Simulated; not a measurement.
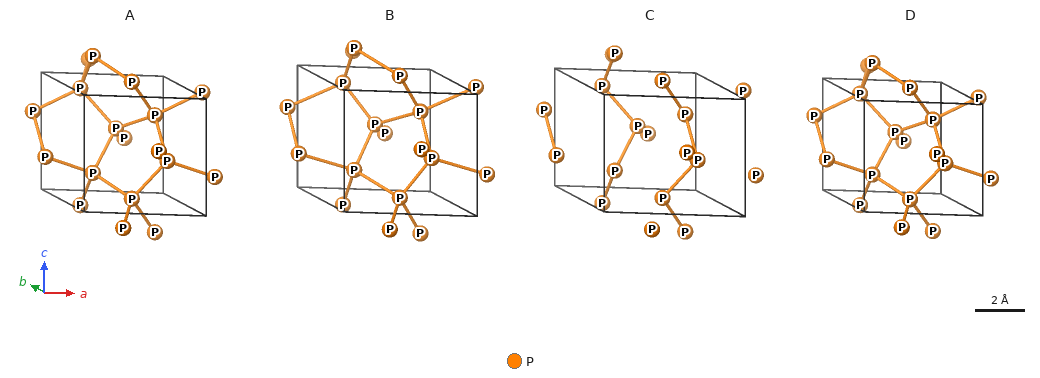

4 geometries from one relaxation of solid P (a generated structure, set up in P6_122) (coarse preliminary run), in shuffled order. The picture is a ball-and-stick view of the cell of the calculation, seen slightly off an axis.

All numbers below come from DFT PBE, scalar-relativistic, plane waves, PAW. (plane-wave cutoff 420 eV; k-point mesh 6 × 6 × 4; occupations gaussian; smearing width 0.1 eV; no spin polarisation; cell and atoms relaxed; force threshold 0.04 eV/Å; at most 70 steps)

Order the frames from highest to lowest energy.

D, A, B, C. They are steps 0, 1, 3, 10, at +430 meV per atom, +242 meV per atom, +59.9 meV per atom relative to the last. The largest moves relative to the cell, 0.17 Å, are those of P atoms. Cell: a = b 4.925 → 5.868 Å (+19.1 %), c 4.663 → 4.901 Å (+5.1 %). Volume +49.2 %. Among the contacts that change: P–P 2.143 → 2.672 Å, P–P 2.137 → 2.192 Å. Bond angles that change, for instance: P–P–P 107.1° → 109.5°. The space group stays P6_122 (No. 178). The energy falls by 430 meV per atom in 7 accepted moves (10 points after the start). Largest force component: 0.18 eV/Å at the start, under 0.0001 eV/Å at the end. Pressure: 22.05 GPa at the start and 0.02 GPa at the end. The line search rejected the trial step at point 8 of the run, counted from 0. The SCF was repeated twice at an unchanged geometry on a basis and grid sized afresh for the cell, which shifted the energy by 19.6 meV per atom at most. The run took 66 s on 1 thread of Arm Neoverse V1 (shared host), peak memory 0.34 GiB.
